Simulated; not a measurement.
Input file:

```
crystal:
  lattice:
    - [2.5088313642, 0.0, 0.0]
    - [-1.2544156821, 2.1727116952, 0.0]
    - [0.0, 0.0, 32.6]
  atoms:
    - { symbol: B, position: [0.3333333333, 0.6666666667, 0.4493865031] }
    - { symbol: "N", position: [0.6666666667, 0.3333333333, 0.4493865031] }
    - { symbol: B, position: [0.6666666667, 0.3333333333, 0.5506134969] }
    - { symbol: "N", position: [0.0, 0.0, 0.5506134969] }
  periodic: [true, true, false]
basis:
  ecutwfc: 420
kpoints:
  mp_grid: { grid: [12, 12, 1] }
  band_path:
    path:
      - [0, 0, 0]
      - [0.5, 0, 0]
      - [0.3333333333333, 0.3333333333333, 0]
      - [0, 0, 0]
    npoints: 8
hamiltonian:
  xc: pbe
  dispersion: d3bj
scf:
  occupations: { method: gaussian, width: 0.02 }
output:
  forces: true
  stress: true
  eigenvalues: true
  write_density: true
  write_potential: true
  elf: true
  volumetric_format: npy
relax:
  adjacent_minimum: "off"
  f_tol: 0.01
  max_steps: 50
  constraints: [{ sites: [0, 2], fix: xy }]
```

Launched as:

```sh
dft run input.yaml --threads 1 --pin off --max-ram 2560MiB --backend cpu --events-out ev --progress --plain --runs-dir out
```

The fields are those of the relaxed geometry.

All numbers below come from an electronic-structure code, DFT PBE+D3(BJ), scalar-relativistic, plane waves, PAW.

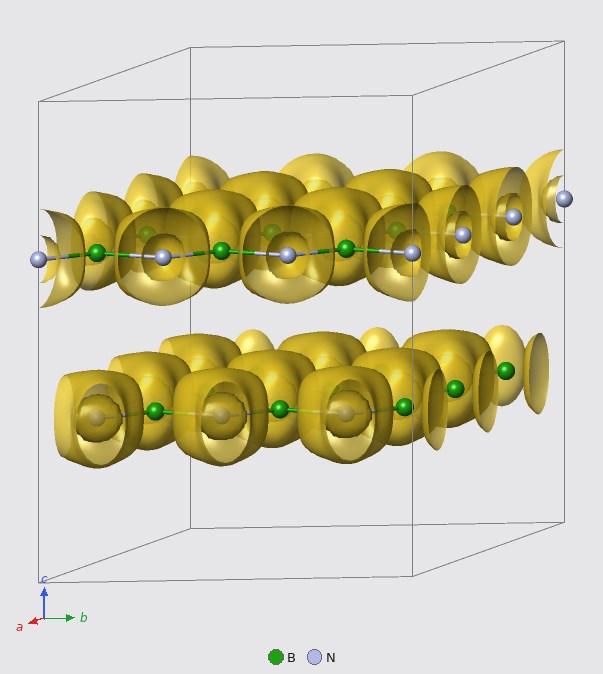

BN (slab). Isosurface of the electron localisation function at 0.7 (yellow), seen slightly off an axis. Core shells and regions of very low density are left out. Sticks mark near contacts.

In a PAW calculation such maps are meaningful between the atoms, not at the nuclei.

### Where are the electrons localised?

The ELF exceeds this value in two regions on N in which the atom's valence shell and bonds are merged, counted in one cell of 4 atoms. Counts are for one cell; the picture repeats the cell along the surface. Profiles from the grid: B–N (1.45 Å): the ELF peaks at about 0.95 between the atoms, as expected for a shared but strongly polarised pair.

### Does the calculation make it a metal, or give it a gap?

It is gapped, with a Kohn–Sham gap of 4.5 eV on the k-point mesh, an upper bound to the gap of this method.

The PBE+D3(BJ) relaxation behind this (4 atoms in its input) needed 78 s on one thread of Intel Xeon at 2.5 GHz (Skylake/Cascade Lake), with a peak memory of 0.39 GiB. The host was shared, so the time is rough. The program was a development build.
